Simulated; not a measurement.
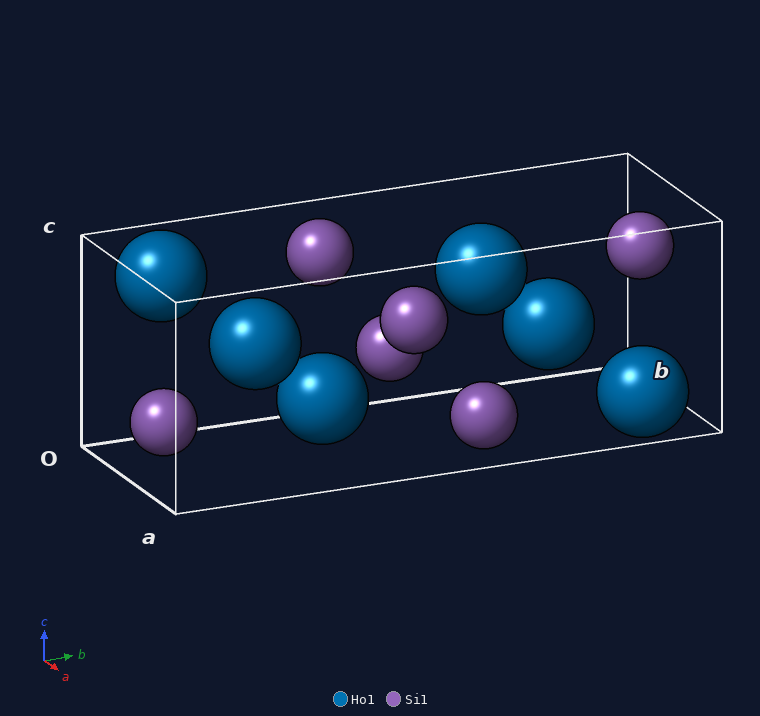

For HoSi, the input geometry of an electronic-structure calculation (not necessarily at equilibrium); the starting structure was generated, so it need not be a known form of this composition: one unit cell; atoms that symmetry makes equivalent share a colour (atoms on faces, edges and corners are repeated). Symmetry computed with spglib at a tolerance of 0.002 Å; standard conventional cell.

a = 4.055 Å, b = 10.716 Å, c = 3.996 Å, α = 90.00°, β = 90.00°, γ = 90.00°; space group Cmcm, No. 63.

One atom of each site: Ho1 (0, 0.145, 3/4); Si1 (0, 0.436, 3/4).

**Give the multiplicity, Wyckoff letter and site symmetry of each site.**

| site | Wyckoff | symmetry |
| --- | --- | --- |
| Ho1 | 4c | m2m |
| Si1 | 4c | m2m |

**How many free positional parameters does the structure have?**

2: Ho1 1, Si1 1.

Time and hardware: the PBEsol cell relaxation behind this (4 atoms in its input) was stopped at its time limit after 5.3 min of wall time on 4 threads (processor not recorded). The program was a development build.
